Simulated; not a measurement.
**Run report: TaGe$_{2}$, geometry relaxation**

The run: geometry relaxation of TaGe$_{2}$ (I4/mmm, 3 atoms in the cell). Method and program: DFT PBE, scalar-relativistic, plane waves, PAW, no spin polarisation.

The structure was built on a prototype by a generator; it need not be a known phase. It belongs to a series of runs on one base structure; here: MoSi2 (C11b) type (I4/mmm, No. 139). Figures and captions count atoms from 1; the log counts them from 0 in places.

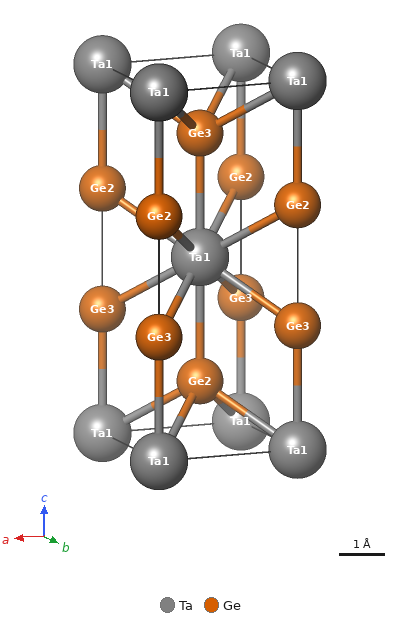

The starting structure (ball-and-stick view of the cell 2 times as large as that of the calculation, set on its symmetry axes, seen at an oblique angle; atoms are numbered from 1 in the order of the input).

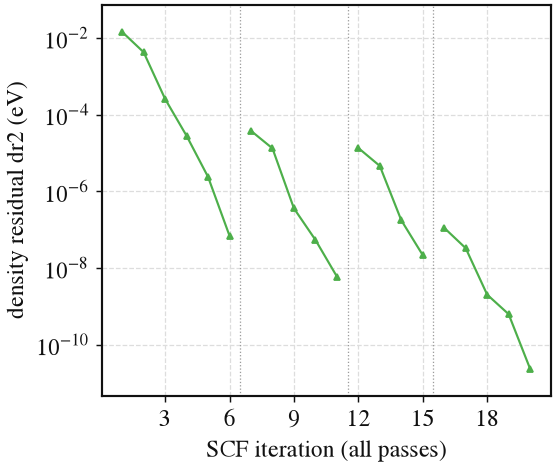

Convergence of the self-consistent field: density residual dr2 against the SCF iteration. The dotted lines part the SCF passes of the relaxation: geometry steps, rejected trials and re-solves on a re-selected basis. The passes take 6, 5, 4 and 5 iterations.

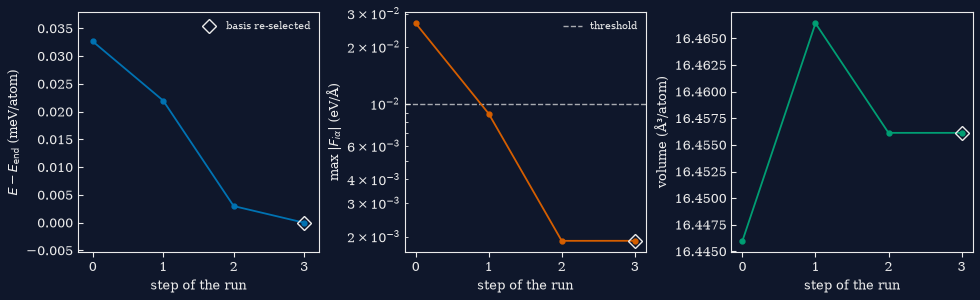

Progress of the relaxation, step by step (the first geometry is step 0 here and step 1 in the log). The atoms keep their places relative to the cell (all moves are under 0.005 Å). The energy falls by next to nothing (0.0 meV per atom) in 2 geometry steps. Largest force component: 0.027 eV/Å at the start, 0.0019 eV/Å at the end. The pressure goes from 0.05 to 0.01 GPa. A last SCF at the same geometry on a re-selected plane-wave basis shifts the energy by next to nothing (0.0 meV per atom).

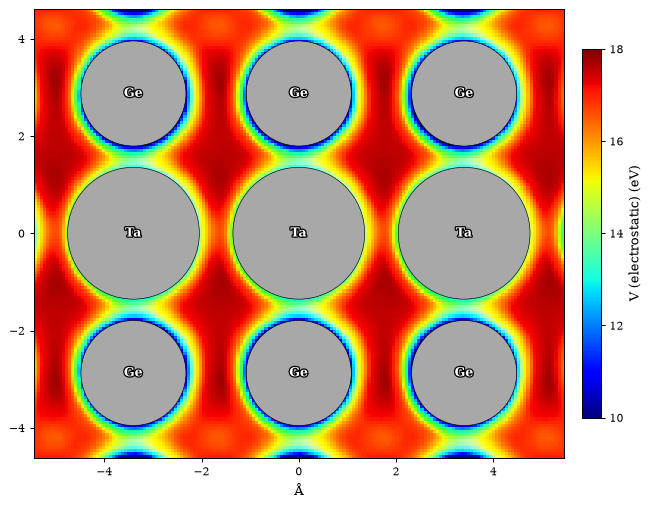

Electrostatic potential energy of an electron on the (010) plane of the conventional cell. Grey discs, where drawn, cover atomic cores. Atoms in the plane: Ta and Ge. Outside the cores the potential energy rises away from the atoms and is highest about 1.7 Å from the nearest atoms; outside the discs it spans about 8 eV, and its zero is arbitrary. The fields are those of the smooth PAW valence density.

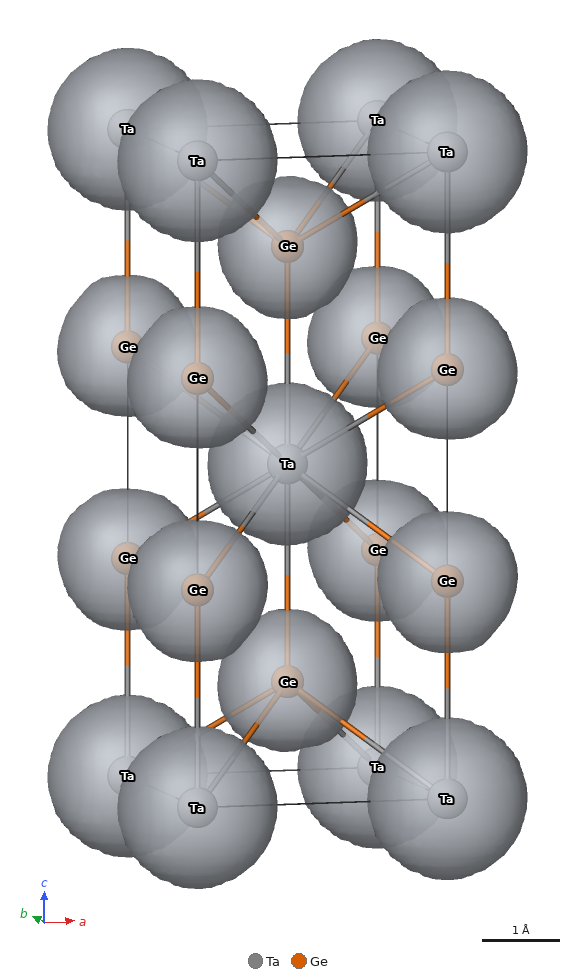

Isosurface of the valence pseudo-density at 0.5 e/Å³ (grey), seen slightly off an axis. Sticks mark near contacts. The outline is the cell set on symmetry axes. At this value the density breaks into separate islands; it holds about 75 % of the electrons treated as valence (semicore included). It is pinched off along the Ta–Ge (2.78 Å) and Ta–Ge (2.87 Å) contacts. On the grid the lowest density along these lines, outside the cores, is 0.31 e/Å³ (Ta–Ge, 2.78 Å) and 0.29 e/Å³ (Ta–Ge, 2.87 Å).

These pictures come from the run below.

## The input
```yaml
crystal:
  lattice:
    - [-1.6989236196, 1.6989236196, 4.2733989757]
    - [1.6989236196, -1.6989236196, 4.2733989757]
    - [1.6989236196, 1.6989236196, -4.2733989757]
  atoms:
    - { symbol: Ta, position: [0.0, 0.0, 0.0] }
    - { symbol: Ge, position: [0.6638689191, 0.6638689191, 0.0] }
    - { symbol: Ge, position: [0.3361310809, 0.3361310809, 0.0] }
basis:
  ecutwfc: 420
kpoints:
  mp_grid: { grid: [20, 20, 20] }
hamiltonian:
  xc: pbe
scf:
  occupations: { method: gaussian, width: 0.1 }
output:
  forces: true
  stress: true
  eigenvalues: true
  write_density: true
  write_potential: true
  elf: true
  volumetric_format: npy
relax:
  adjacent_minimum: "off"
  f_tol: 0.01
  max_steps: 80
  cell: { stress_tol: 0.05 }
```

Launched with:
```bash
dft run input.yaml --threads 1 --pin off --max-ram 2560MiB --backend cpu --events-out ev --progress --plain --runs-dir out
```

## Log
```
Engine: dft, aarch64-unknown-linux-gnu
Pseudopotentials: kind: paw
Pseudopotential: Ta, paw, valence charge 13, recommended cutoff 420 eV (normal), Ta.paw
Pseudopotential: Ge, paw, valence charge 14, recommended cutoff 420 eV (normal), Ge.paw
Functional definition: PBE
  parameter kappa = 0.804
  parameter beta = 0.06672455060314922
  exchange = pbe_x(kappa = kappa, mu = beta*pi^2/3)
  correlation = pbe_c(beta = beta)
Crystal: 3 atoms, lattice volume = 49.338 Å³
Basis set: ecut = 420 eV, 967 PW (Γ), exchange–correlation on 72×72×72 points (8 copies of the dense FFT grid, shifted against one another)
Bands: 25, of which v1, the nominal top of the filled ones, is band 21 counted from 1 (20 counted from 0)
Symmetry: 16 space group operations
Space group: I4/mmm (ITA 139), of the structure as read, at distance tolerance 3.7e-5 Å
k-points: 641 of 8000
Non-local potential: Ta, projectors of the file, l = 0: 3, l = 1: 2, l = 2: 2, l = 3: 1
Non-local potential: Ge, projectors of the file, l = 0: 2, l = 1: 2, l = 2: 3, l = 3: 1
PAW form: soft (Blöchl's): semilocal exchange-correlation on the pseudo side does not see the compensation charge
PAW one-centre angular grid: Ta, 590 points (default); XC on 64 Gauss nodes
PAW one-centre angular grid: Ge, 590 points (default); XC on 64 Gauss nodes
Initial density: superposition of atomic densities (neutral atoms: chi_scale 0, normalization atom), corrected by the library's trained network
Initial wavefunctions: pseudopotential atomic-orbital guess
Functional: x = pbe(κ = 0.804, μ = 0.2195149727645171), c = pbe(β = 0.06672455060314922)
SCF iter   1: F=—  HF=-18522.760940 eV  |F-HF|=—  |Δ(HF+E_count)|=         —  Δρ=5.11e-3  dr2=1.45e-2  ethr=1.77e-3  ⟨swp⟩=5.3  Hψ=70445  notcnv=0
preconditioner: auto → Kerker (q_TF=auto, 2.645 Å⁻¹)  [metal: Δε(μ)=0.001 eV  Ē_g=19.547 eV  σ=0.100 eV  W_gap=0.00  n_scr=14 (ndim 8)  ℏωp=30.4 eV  f_vac=0.000  D(μ)=0.80/eV (n_scr^D=2)]
SCF iter   2: F=—  HF=-18522.759038 eV  |F-HF|=—  |Δ(HF+E_count)|=   1.90e-3  Δρ=2.82e-3  dr2=4.29e-3  ethr=3.54e-5  ⟨swp⟩=1.1  Hψ=21451  notcnv=0
SCF iter   3: F=—  HF=-18522.758190 eV  |F-HF|=—  |Δ(HF+E_count)|=   8.48e-4  Δρ=5.57e-4  dr2=2.59e-4  ethr=1.05e-5  ⟨swp⟩=2.0  Hψ=19127  notcnv=0
SCF iter   4: F=—  HF=-18522.758130 eV  |F-HF|=—  |Δ(HF+E_count)|=   6.05e-5  Δρ=2.30e-4  dr2=2.83e-5  ethr=6.31e-7  ⟨swp⟩=2.0  Hψ=26349  notcnv=0
SCF iter   5: F=—  HF=-18522.758106 eV  |F-HF|=—  |Δ(HF+E_count)|=   2.33e-5  Δρ=7.87e-5  dr2=2.40e-6  ethr=6.91e-8  ⟨swp⟩=2.0  Hψ=26355  notcnv=0
SCF iter   6: F=-18522.758106 eV  HF=-18522.758106 eV  |F-HF|=3.30e-9  |Δ(HF+E_count)|=   2.58e-7  Δρ=1.40e-5  dr2=7.00e-8  ethr=2.44e-10  ⟨swp⟩=7.7  Hψ=107694  notcnv=0
SCF 1 converged in 6 iterations: F = -18522.758106 eV  dr2 = 7.00e-8
  greatest PAW one-centre occupation: 0.999 electrons in one spin orbital (limit 2), on the Ta atom at site 0 (counted from 0), in its partial waves of l = 0
relax step   1: F+E_penalty+E_count = -18522.75810595 eV  Δ(F+E_penalty+E_count) = +0.000e0 eV  max|allowed force component| = 2.666e-2 eV/Å  Δτ_max = 0.0000 Å  P = +0.052 GPa  Ω = 49.338 Å³  (6 SCF iters, dr2 threshold 1.00e-7 eV, accepted)
Crystal: 3 atoms, lattice volume = 49.399 Å³
Initial density: handed on by an earlier stage of this run
Initial wavefunctions: those handed on with the density
iter 1 solved again at ethr=7.26e-8 eV; its pass at ethr=3.10e-3 eV (dr2=2.98e-5 eV) is discarded
SCF iter   1: F=—  HF=-18522.758146 eV  |F-HF|=—  |Δ(HF+E_count)|=         —  Δρ=2.96e-4  dr2=3.81e-5  ethr=7.26e-8  ⟨swp⟩=2.4  Hψ=76277  notcnv=0
preconditioner: auto → Kerker (q_TF=auto, 2.645 Å⁻¹)  [metal: Δε(μ)=0.002 eV  Ē_g=19.511 eV  σ=0.100 eV  W_gap=0.01  n_scr=14 (ndim 8)  ℏωp=30.3 eV  f_vac=0.000  D(μ)=0.81/eV (n_scr^D=2)]
SCF iter   2: F=—  HF=-18522.758141 eV  |F-HF|=—  |Δ(HF+E_count)|=   4.77e-6  Δρ=1.74e-4  dr2=1.33e-5  ethr=7.26e-8  ⟨swp⟩=1.3  Hψ=16214  notcnv=0
SCF iter   3: F=—  HF=-18522.758138 eV  |F-HF|=—  |Δ(HF+E_count)|=   2.69e-6  Δρ=2.33e-5  dr2=3.62e-7  ethr=3.24e-8  ⟨swp⟩=2.0  Hψ=19534  notcnv=0
SCF iter   4: F=—  HF=-18522.758138 eV  |F-HF|=—  |Δ(HF+E_count)|=   1.83e-7  Δρ=1.11e-5  dr2=5.46e-8  ethr=1.25e-10  ⟨swp⟩=8.2  Hψ=98391  notcnv=0
SCF iter   5: F=-18522.758138 eV  HF=-18522.758138 eV  |F-HF|=6.44e-10  |Δ(HF+E_count)|=   1.76e-8  Δρ=4.46e-6  dr2=6.04e-9  ethr=1.25e-10  ⟨swp⟩=7.2  Hψ=87328  notcnv=0
SCF 2 converged in 5 iterations: F = -18522.758138 eV  dr2 = 6.04e-9
relax step   2: F+E_penalty+E_count = -18522.75813820 eV  Δ(F+E_penalty+E_count) = -3.225e-5 eV  max|allowed force component| = 8.894e-3 eV/Å  Δτ_max = 0.0031 Å  P = -0.063 GPa  Ω = 49.399 Å³  energy of the carried Pulay correction = -1.868e-5 eV  (5 SCF iters, dr2 threshold 5.12e-8 eV, accepted)
Crystal: 3 atoms, lattice volume = 49.368 Å³
iter 1 solved again at ethr=2.56e-8 eV; its pass at ethr=3.10e-3 eV (dr2=1.05e-5 eV) is discarded
SCF iter   1: F=—  HF=-18522.758199 eV  |F-HF|=—  |Δ(HF+E_count)|=         —  Δρ=1.27e-4  dr2=1.36e-5  ethr=2.56e-8  ⟨swp⟩=2.2  Hψ=76078  notcnv=0
preconditioner: auto → Kerker (q_TF=auto, 2.645 Å⁻¹)  [metal: Δε(μ)=0.007 eV  Ē_g=19.511 eV  σ=0.100 eV  W_gap=0.04  n_scr=14 (ndim 8)  ℏωp=30.4 eV  f_vac=0.000  D(μ)=0.81/eV (n_scr^D=2)]
SCF iter   2: F=—  HF=-18522.758197 eV  |F-HF|=—  |Δ(HF+E_count)|=   2.37e-6  Δρ=7.39e-5  dr2=4.63e-6  ethr=2.56e-8  ⟨swp⟩=1.6  Hψ=16473  notcnv=0
SCF iter   3: F=—  HF=-18522.758196 eV  |F-HF|=—  |Δ(HF+E_count)|=   1.33e-6  Δρ=1.41e-5  dr2=1.77e-7  ethr=1.13e-8  ⟨swp⟩=2.0  Hψ=19620  notcnv=0
SCF iter   4: F=-18522.758195 eV  HF=-18522.758195 eV  |F-HF|=2.40e-8  |Δ(HF+E_count)|=   7.27e-8  Δρ=6.44e-6  dr2=2.18e-8  ethr=1.50e-10  ⟨swp⟩=8.0  Hψ=101262  notcnv=0
SCF 3 converged in 4 iterations: F = -18522.758195 eV  dr2 = 2.18e-8
relax step   3: F+E_penalty+E_count = -18522.75819543 eV  Δ(F+E_penalty+E_count) = -5.723e-5 eV  max|allowed force component| = 1.898e-3 eV/Å  Δτ_max = 0.0007 Å  P = +0.009 GPa  Ω = 49.368 Å³  energy of the carried Pulay correction = -9.272e-6 eV  (4 SCF iters, dr2 threshold 6.15e-8 eV, accepted)
Initial wavefunctions: pseudopotential atomic-orbital guess (no wavefunctions were taken with the density)
iter 1 solved again at ethr=2.08e-8 eV; its pass at ethr=3.10e-3 eV (dr2=8.51e-6 eV) is discarded
SCF iter   1: F=—  HF=-18522.758192 eV  |F-HF|=—  |Δ(HF+E_count)|=         —  Δρ=9.45e-5  dr2=1.12e-7  ethr=2.08e-8  ⟨swp⟩=3.9  Hψ=109668  notcnv=0
preconditioner: auto → Kerker (q_TF=auto, 2.645 Å⁻¹)  [metal: Δε(μ)=0.007 eV  Ē_g=19.512 eV  σ=0.100 eV  W_gap=0.04  n_scr=14 (ndim 8)  ℏωp=30.4 eV  f_vac=0.000  D(μ)=0.81/eV (n_scr^D=2)]
SCF iter   2: F=—  HF=-18522.758201 eV  |F-HF|=—  |Δ(HF+E_count)|=   8.94e-6  Δρ=4.80e-5  dr2=3.31e-8  ethr=2.73e-10  ⟨swp⟩=2.7  Hψ=26965  notcnv=0
SCF iter   3: F=—  HF=-18522.758204 eV  |F-HF|=—  |Δ(HF+E_count)|=   3.03e-6  Δρ=4.24e-6  dr2=2.03e-9  ethr=8.07e-11  ⟨swp⟩=1.3  Hψ=19226  notcnv=0
SCF iter   4: F=—  HF=-18522.758204 eV  |F-HF|=—  |Δ(HF+E_count)|=   1.64e-8  Δρ=1.45e-6  dr2=6.29e-10  ethr=4.94e-12  ⟨swp⟩=2.0  Hψ=24671  notcnv=0
SCF iter   5: F=-18522.758204 eV  HF=-18522.758204 eV  |F-HF|=1.82e-11  |Δ(HF+E_count)|=   1.87e-9  Δρ=1.71e-7  dr2=2.36e-11  ethr=1.00e-12  ⟨swp⟩=4.7  Hψ=77142  notcnv=0
SCF 4 converged in 5 iterations: F = -18522.758204 eV  dr2 = 2.36e-11
relax step   4: F+E_penalty+E_count = -18522.75820449 eV  Δ(F+E_penalty+E_count) = -9.067e-6 eV  max|allowed force component| = 1.899e-3 eV/Å  Δτ_max = 0.0000 Å  P = +0.010 GPa  Ω = 49.368 Å³  stress off target by 1.41e-2 GPa  SCF on the basis re-selected at this cell (its energy is not comparable with the rows above)  (5 SCF iters)
basis re-selected at this cell: Δ(F+E_penalty+E_count) = -9.067e-6 eV, ΔP = +0.000 GPa vs the last step (what re-selecting the basis moved, of the pressure what is left beyond the Pulay correction that the steps carried, after the strain that the cell walked since its last selection, with what the two solves' SCF thresholds leave and, on support functions, any second-order correction that the steps lacked; it is no measure of the basis error at this ecutwfc). This SCF's stress stands 1.41e-2 GPa from its target on what of the cell is left free (relax.cell.stress_tol is 5.00e-2 GPa) and its largest allowed force component is 1.90e-3 eV/Å (relax.f_tol is 1.00e-2 eV/Å): within both
SCF converged after 5 iterations
Free energy (F): -18522.758204 eV
Harris-Foulkes:  -18522.758204 eV  (|F-HF|=1.82e-11)
Internal energy: -18522.754158 eV  (E = F + TS)
E sigma→0 (E₀):  -18522.756181 eV
Entropy (-TS):   -0.004046 eV (-1.349 meV/atom)
Fermi energy:    15.452784 eV
--- Per-component energies (eV) ---
  E_band       = -244.776251
  E_kinetic    = 590.784807
  E_local      = -4544.520393  (includes V_loc(G=0)·N_el)
  E_nonlocal   = 850.868121
  E_hartree    = 1966.055597
  E_xc         = -371.378741
  E_vxc        = -335.791882  (∫ρ·V_xc dr)
  E_paw        = -12436.069354  (= ΣΔE_a)
  E_vpaw       = -738.228780  (= ΣTr[D̂ρ^β])
  E_aug_tail   = 0.000681  (compensation charges beyond the density's cutoff)
  E_ewald      = -4578.494875
  E_smearing   = -0.004046  (= −TS)
  E_closure    = 0.000000  (closes the sum)
  Σ components = -18522.758204   (vs F -18522.758204, Δ=0.00e0)
--- Forces (eV/Å), atoms counted from 1 ---
  atom   1  Ta    -0.00000000    -0.00000000    -0.00000000
  atom   2  Ge    -0.00000000     0.00000000     0.00189936
  atom   3  Ge    -0.00000000     0.00000000    -0.00189936
  max |Σ_I F_I| component: 2.78e-17 eV/Å
--- Stress (GPa, compression-positive) ---
        0.014134      -0.000000      -0.000000
       -0.000000       0.014134       0.000000
        0.000000       0.000000       0.000461
  P = ⅓ Tr σ = 0.0096 GPa (0.096 kbar)
--- Band table (eV; the first three rows and the last of 641) ---
  k-point 0: bands = ["-52.2332", "-18.8114", "-18.6686", "-18.6686", "-8.6749", "-8.6672", "-8.6408", "-8.6375", "-8.6375", "-8.6131", "-8.5961", "-8.5951", "-8.5951", "-8.5655", "2.6626", "10.2477", "10.7901", "13.9631", "14.0473", "14.0473", "17.6755", "18.1435", "19.2716", "19.2716", "20.2475"]
  k-point 1: bands = ["-52.2330", "-18.8106", "-18.6725", "-18.6720", "-8.6753", "-8.6660", "-8.6416", "-8.6387", "-8.6373", "-8.6115", "-8.5998", "-8.5960", "-8.5910", "-8.5650", "2.7342", "10.3175", "10.6951", "13.8796", "13.9664", "14.1713", "17.1791", "18.0251", "19.3260", "19.3263", "20.2299"]
  k-point 2: bands = ["-52.2322", "-18.8082", "-18.6836", "-18.6821", "-8.6774", "-8.6626", "-8.6434", "-8.6414", "-8.6362", "-8.6076", "-8.6031", "-8.5983", "-8.5866", "-8.5632", "2.9468", "10.4663", "10.5163", "13.4445", "13.9806", "14.4400", "16.1411", "17.8217", "19.4220", "19.4733", "20.1800"]
  k-point 640: bands = ["-52.2331", "-18.8197", "-18.6686", "-18.6686", "-8.7062", "-8.6739", "-8.6691", "-8.6651", "-8.6651", "-8.5897", "-8.5712", "-8.5698", "-8.5698", "-8.5565", "4.4052", "5.5435", "13.7133", "14.6594", "15.4867", "15.4867", "16.2602", "16.2602", "17.7218", "18.2175", "19.3379"]
--- Relaxed structure (3 steps of the walk, 3 accepted, 1 SCFs on fresh bases) ---
  F+E_penalty+E_count = -18522.75820449 eV   max|allowed force component| = 1.899e-3 eV/Å   (the final SCF, on the basis selected at the relaxed cell)
  cell:  # Å, volume = 49.3684 Å³
    - [-1.6999166476893526, 1.6999166476893526, 4.2710394772782285]
    - [1.6999166476893526, -1.6999166476893526, 4.2710394772782285]
    - [1.6999166476893526, 1.6999166476893526, -4.2710394772782285]
  atoms:
    - { symbol: Ta, position: [-1.6913970645702932e-20, -1.6913970645702947e-20, 6.258514574740723e-35] }
    - { symbol: Ge, position: [0.6635902767652334, 0.6635902767652334, 1.8383723330777797e-35] }
    - { symbol: Ge, position: [0.33640972323476664, 0.33640972323476664, -9.953216644850867e-35] }
```

## Trajectory as extended XYZ (Å, eV, eV/Å), 4 frames, from step=1 to step=4
```
3
Lattice="-1.6989 1.6989 4.2734 1.6989 -1.6989 4.2734 1.6989 1.6989 -4.2734" Properties=species:S:1:pos:R:3:forces:R:3 step=1 energy=-18522.75811 pressure_GPa=0.05
Ta    0.0000    0.0000    0.0000    0.0000   0.0000   0.0000
Ge    0.0000    0.0000    5.6740    0.0000   0.0000  -0.0267
Ge    0.0000    0.0000    2.8728    0.0000   0.0000   0.0267
3
Lattice="-1.7010 1.7010 4.2682 1.7010 -1.7010 4.2682 1.7010 1.7010 -4.2682" Properties=species:S:1:pos:R:3:forces:R:3 step=2 energy=-18522.75814 pressure_GPa=-0.06
Ta    0.0000    0.0000    0.0000    0.0000   0.0000   0.0000
Ge    0.0000    0.0000    5.6640    0.0000   0.0000   0.0089
Ge    0.0000    0.0000    2.8725    0.0000   0.0000  -0.0089
3
Lattice="-1.6999 1.6999 4.2710 1.6999 -1.6999 4.2710 1.6999 1.6999 -4.2710" Properties=species:S:1:pos:R:3:forces:R:3 step=3 energy=-18522.75819 pressure_GPa=0.01
Ta    0.0000    0.0000    0.0000    0.0000   0.0000   0.0000
Ge    0.0000    0.0000    5.6684    0.0000   0.0000   0.0019
Ge    0.0000    0.0000    2.8736    0.0000   0.0000  -0.0019
3
Lattice="-1.6999 1.6999 4.2710 1.6999 -1.6999 4.2710 1.6999 1.6999 -4.2710" Properties=species:S:1:pos:R:3:forces:R:3 step=4 energy=-18522.75820 pressure_GPa=0.01
Ta    0.0000    0.0000    0.0000    0.0000   0.0000   0.0000
Ge    0.0000    0.0000    5.6684    0.0000   0.0000   0.0019
Ge    0.0000    0.0000    2.8736    0.0000   0.0000  -0.0019
```

## Results in brief

```tsv
quantity	value
outcome	converged
space group (tolerance 0.01 Å)	I4/mmm (139)
electrons treated	41
free energy	−18522.7582 eV
Fermi energy	15.453 eV
gap on the k-point mesh	none (metallic)
pressure	0.01 GPa
final volume	49.37 Å³
largest force (length of the vector) at the end	0.002 eV/Å
final cell	a = 4.901 Å, b = 4.901 Å, c = 4.901 Å, α = 139.41°, β = 139.41°, γ = 58.75°
hardware	1 thread of Arm Neoverse V1, 24 GiB of memory available, shared host
wall time	3.9 min
peak memory	0.88 GiB
```

Spin–orbit coupling is left out, which matters for Ta.
